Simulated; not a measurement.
## CdF2: a changed input and its effect

System: CdF2 (Fm-3m, 3 atoms in the cell).
Method of run 1: DFT PBE, scalar-relativistic, plane waves, PAW, no spin polarisation.

The structure was made by a generator, so it may or may not be a known phase. Text and figures count atoms from 1; the logs count them from 0 in places.

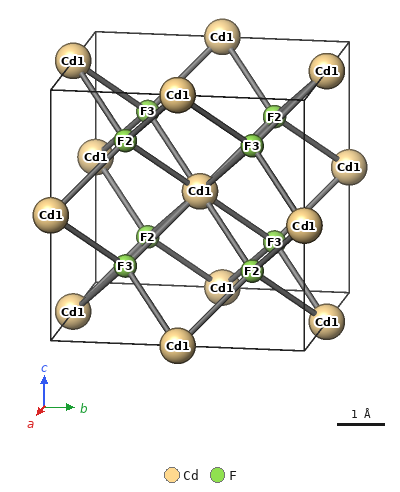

Figure 1. The structure as given in the input (ball-and-stick view of the cell 4 times as large as that of the calculation, set on its symmetry axes, seen slightly off an axis; atoms are numbered from 1 in the order of the input). An atom can appear more than once, as a periodic image. Near neighbours in the periodic cell (some may lie outside the picture): Cd has 8 F at 2.37 Å; F has 4 Cd at 2.37 Å.

**The input, run 1**
```yaml
crystal:
  lattice:
    - [0.0, 2.7406778771, 2.7406778771]
    - [2.7406778771, 0.0, 2.7406778771]
    - [2.7406778771, 2.7406778771, 0.0]
  atoms:
    - { symbol: Cd, position: [0.5, 0.5, 0.5] }
    - { symbol: F, position: [0.25, 0.25, 0.25] }
    - { symbol: F, position: [0.75, 0.75, 0.75] }
basis:
  ecutwfc: 420
kpoints:
  mp_grid: { grid: [8, 8, 8] }
  band_path:
    path:
      - [[0.0, 0.0, 0.0], [0.5, 0.0, 0.5], [0.625, 0.25, 0.625]]
      - [[0.375, 0.375, 0.75], [0.0, 0.0, 0.0], [0.5, 0.5, 0.5], [0.5, 0.25, 0.75], [0.5, 0.0, 0.5]]
    npoints: 14
hamiltonian:
  xc: pbe
scf:
  occupations: { method: gaussian, width: 0.02 }
  n_extra_bands: 7
output:
  forces: true
  stress: true
  eigenvalues: true
  populations: true
  dos: { projected: true, de: 0.02, nscf_kmesh: { grid: [12, 12, 12] } }
  bader: true
```

Command:
```bash
dft run input.yaml --threads 1 --pin off --max-ram 2560MiB --backend cpu --events-out ev --progress --plain --runs-dir out
```

Hardware: 1 thread of Intel Xeon @ 2.70GHz, 189 GiB of memory available, shared host.

**Output, shortened to warnings, some set-up lines, iterations and results (run 1)**
```
Basis set: ecut = 420 eV, 821 PW (Γ), exchange–correlation on 54×54×54 points (8 copies of the dense FFT grid, shifted against one another)
Symmetry: 48 space group operations
k-points: 29 of 512
Initial density: superposition of atomic densities (neutral atoms: chi_scale 0, normalization atom), corrected by the library's trained network
[...]
SCF iter   1: F=—  HF=-9872.168443 eV  |F-HF|=—  |Δ(HF+E_count)|=         —  Δρ=4.67e-4  dr2=1.53e-5  ethr=1.77e-3  ⟨swp⟩=5.2  Hψ=3035  notcnv=0
SCF iter   2: F=—  HF=-9872.169087 eV  |F-HF|=—  |Δ(HF+E_count)|=   6.44e-4  Δρ=2.60e-4  dr2=7.81e-6  ethr=4.50e-8  ⟨swp⟩=3.0  Hψ=1746  notcnv=0  defer=37
SCF iter   3: F=—  HF=-9872.169166 eV  |F-HF|=—  |Δ(HF+E_count)|=   7.96e-5  Δρ=1.62e-4  dr2=4.28e-6  ethr=2.30e-8  ⟨swp⟩=2.0  Hψ=1005  notcnv=0  defer=37
SCF iter   4: F=—  HF=-9872.169180 eV  |F-HF|=—  |Δ(HF+E_count)|=   1.40e-5  Δρ=4.10e-5  dr2=2.18e-7  ethr=1.26e-8  ⟨swp⟩=2.0  Hψ=839  notcnv=0  defer=37
SCF iter   5: F=-9872.169182 eV  HF=-9872.169182 eV  |F-HF|=4.71e-10  |Δ(HF+E_count)|=   1.88e-6  Δρ=6.01e-6  dr2=1.08e-8  ethr=6.41e-10  ⟨swp⟩=2.0  Hψ=1005  notcnv=0  …
SCF iter   6: F=-9872.169182 eV  HF=-9872.169182 eV  |F-HF|=4.37e-10  |Δ(HF+E_count)|=   4.51e-9  Δρ=2.06e-6  dr2=7.64e-10  ethr=3.17e-11  ⟨swp⟩=5.4  Hψ=2542  notcnv=0
SCF 1 converged in 6 iterations: F = -9872.169182 eV  dr2 = 7.64e-10
NSCF: frozen V_eff on 86 k-points
NSCF: frozen V_eff on 72 k-points
SCF converged after 6 iterations
Free energy (F): -9872.169182 eV
Harris-Foulkes:  -9872.169182 eV  (|F-HF|=4.37e-10)
Internal energy: -9872.169182 eV  (E = F + TS)
E sigma→0 (E₀):  -9872.169182 eV
Fermi energy:    7.141870 eV
--- Per-component energies (eV) ---
  E_band       = -505.360308
  E_kinetic    = 917.063637
  E_local      = -4338.378599  (includes V_loc(G=0)·N_el)
  E_nonlocal   = 183.928602
  E_hartree    = 1916.896627
  E_xc         = -334.808360
  E_vxc        = -424.102635  (∫ρ·V_xc dr)
  E_paw        = -4487.633635  (= ΣΔE_a)
  E_vpaw       = -677.669349  (= ΣTr[D̂ρ^β])
  E_aug_tail   = 0.004080  (compensation charges beyond the density's cutoff)
  E_ewald      = -3729.241534
  E_smearing   = -0.000000  (= −TS)
  E_closure    = 0.000000  (closes the sum)
  Σ components = -9872.169182   (vs F -9872.169182, Δ=0.00e0)
--- Forces (eV/Å), atoms counted from 1 ---
  atom   1  Cd     0.00000000    -0.00000000     0.00000000
  atom   2  F     -0.00000000     0.00000000    -0.00000000
  atom   3  F     -0.00000000     0.00000000     0.00000000
  max |Σ_I F_I| component: 9.25e-18 eV/Å
--- Stress (GPa, compression-positive) ---
        0.008202       0.000000      -0.000000
        0.000000       0.008202      -0.000000
       -0.000000       0.000000       0.008202
  P = ⅓ Tr σ = 0.0082 GPa (0.082 kbar)
--- Löwdin populations: 3 sites ---
  site symbol       q [e]
     0     Cd     18.4535
     1      F      7.7051
     2      F      7.7051
  spilling = 0.004011 (of n_electrons = 34.000000)
--- Bader charges: 3 sites ---
  site symbol  charge [e]  shift [e]
     0     Cd      1.4770     0.0024
     1      F     -0.7385     0.0012
     2      F     -0.7385     0.0012
  estimated error of the sums over rays = 9.7e-5 e
```

The input of run 2 differs as follows (lines with − go, lines with + come):
```diff
-  ecutwfc: 420
+  ecutwfc: 500
-  xc: pbe
+  xc: r2scan
+  write_density: true
+  write_potential: true
+  elf: true
+  volumetric_format: npy
```

Predict how the results change.

The total energies belong to different methods, so their difference says nothing on which is more stable or more accurate. The gap on the mesh goes from 2.92 to 3.60 eV. The pressure goes from 0.01 to −5.12 GPa. The functional changes from PBE to r2SCAN. The SCF takes 7 iterations against 6. The plane waves at Γ go from 821 to 1037.

**Output, shortened to warnings, some set-up lines, iterations and results (run 2)**
```
Basis set: ecut = 500 eV, 1037 PW (Γ), exchange–correlation on 120×120×120 points (64 copies of the dense FFT grid, shifted against one another)
Symmetry: 48 space group operations
k-points: 29 of 512
Initial density: superposition of atomic densities (neutral atoms: chi_scale 0, normalization atom), corrected by the library's trained network
[...]
SCF iter   1: F=—  HF=-9889.317997 eV  |F-HF|=—  |Δ(HF+E_count)|=         —  Δρ=1.08e-2  dr2=3.87e-2  dr2_τ=7.24e-2  ethr=1.77e-3  ⟨swp⟩=5.2  Hψ=3056  notcnv=0
SCF iter   2: F=—  HF=-9889.344287 eV  |F-HF|=—  |Δ(HF+E_count)|=   2.63e-2  Δρ=6.60e-3  dr2=5.80e-3  dr2_τ=1.86e-3  ethr=1.14e-4  ⟨swp⟩=2.4  Hψ=1456  notcnv=0  defer=64
SCF iter   3: F=—  HF=-9889.343537 eV  |F-HF|=—  |Δ(HF+E_count)|=   7.50e-4  Δρ=2.41e-3  dr2=1.03e-3  dr2_τ=2.63e-4  ethr=1.71e-5  ⟨swp⟩=2.1  Hψ=1128  notcnv=0  defer=64
SCF iter   4: F=—  HF=-9889.343582 eV  |F-HF|=—  |Δ(HF+E_count)|=   4.56e-5  Δρ=7.23e-4  dr2=1.06e-4  dr2_τ=1.34e-5  ethr=3.02e-6  ⟨swp⟩=1.5  Hψ=760  notcnv=0  defer=64
SCF iter   5: F=—  HF=-9889.343574 eV  |F-HF|=—  |Δ(HF+E_count)|=   8.27e-6  Δρ=1.11e-4  dr2=2.88e-6  dr2_τ=5.41e-7  ethr=3.13e-7  ⟨swp⟩=3.0  Hψ=1179  notcnv=0  defer=64
SCF iter   6: F=—  HF=-9889.343571 eV  |F-HF|=—  |Δ(HF+E_count)|=   2.94e-6  Δρ=3.32e-5  dr2=3.73e-7  dr2_τ=2.83e-8  ethr=8.47e-9  ⟨swp⟩=2.3  Hψ=1019  notcnv=0  defer=64
SCF iter   7: F=-9889.343571 eV  HF=-9889.343571 eV  |F-HF|=5.05e-9  |Δ(HF+E_count)|=   2.71e-8  Δρ=5.36e-6  dr2=8.98e-9  dr2_τ=6.39e-10  ethr=2.94e-10  ⟨swp⟩=11.3  Hψ=4130  …
SCF 1 converged in 7 iterations: F = -9889.343571 eV  dr2 = 8.98e-9
NSCF: frozen V_eff on 86 k-points
NSCF: frozen V_eff on 72 k-points
SCF converged after 7 iterations
Free energy (F): -9889.343571 eV
Harris-Foulkes:  -9889.343571 eV  (|F-HF|=5.05e-9)
Internal energy: -9889.343571 eV  (E = F + TS)
E sigma→0 (E₀):  -9889.343571 eV
Fermi energy:    6.925671 eV
--- Per-component energies (eV) ---
  E_band       = -544.293152
  E_kinetic    = 920.586914
  E_local      = -4344.482040  (includes V_loc(G=0)·N_el)
  E_nonlocal   = 183.885833
  E_hartree    = 1921.543156
  E_xc         = -325.486859
  E_vxc        = -475.571671  (∫ρ·V_xc dr)
  E_paw        = -4515.523707  (= ΣΔE_a)
  E_vpaw       = -705.530201  (= ΣTr[D̂ρ^β])
  E_aug_tail   = 0.002219  (compensation charges beyond the density's cutoff)
  E_vtau       = 33.732862  (kinetic-family band-sum trace: ∫τ·v_τ [+ j·A + Jᵃ·Aᵃ] dr)
  E_ewald      = -3729.241534
  E_core_change = -0.627554  (= ΣΔE_core)
  E_smearing   = -0.000000  (= −TS)
  E_closure    = 0.000000  (closes the sum)
  Σ components = -9889.343571   (vs F -9889.343571, Δ=0.00e0)
--- Forces (eV/Å), atoms counted from 1 ---
  atom   1  Cd     0.00000000    -0.00000000     0.00000000
  atom   2  F      0.00000000    -0.00000000    -0.00000000
  atom   3  F     -0.00000000    -0.00000000    -0.00000000
  max |Σ_I F_I| component: 6.94e-18 eV/Å
--- Stress (GPa, compression-positive) ---
       -5.123371       0.000000      -0.000000
       -0.000000      -5.123371      -0.000000
        0.000000       0.000000      -5.123371
  P = ⅓ Tr σ = -5.1234 GPa (-51.234 kbar)
--- Löwdin populations: 3 sites ---
  site symbol       q [e]
     0     Cd     18.4082
     1      F      7.7321
     2      F      7.7321
  spilling = 0.003756 (of n_electrons = 34.000000)
--- Bader charges: 3 sites ---
  site symbol  charge [e]  shift [e]
     0     Cd      1.5362     0.0022
     1      F     -0.7681     0.0011
     2      F     -0.7681     0.0011
  estimated error of the sums over rays = 5.8e-5 e
```

**The two runs side by side**

| quantity | run 1 | run 2 |
| --- | --- | --- |
| outcome | converged | converged |
| free energy per atom (eV) | −3290.7231 | −3296.4479 |
| gap on the mesh (eV) | 2.92 | 3.60 |
| pressure (GPa) | 0.01 | −5.12 |
| largest force (eV/Å) | 0.000 | 0.000 |
| SCF iterations | 6 | 7 |
| irreducible k-points | 29 | 29 |
| plane waves at Γ | 821 | 1037 |
| wall time (shared host) | 18 s | 24 s |

For run 2: The cell is under a tension of 5.1 GPa at this level, so it is not at its volume of zero pressure.
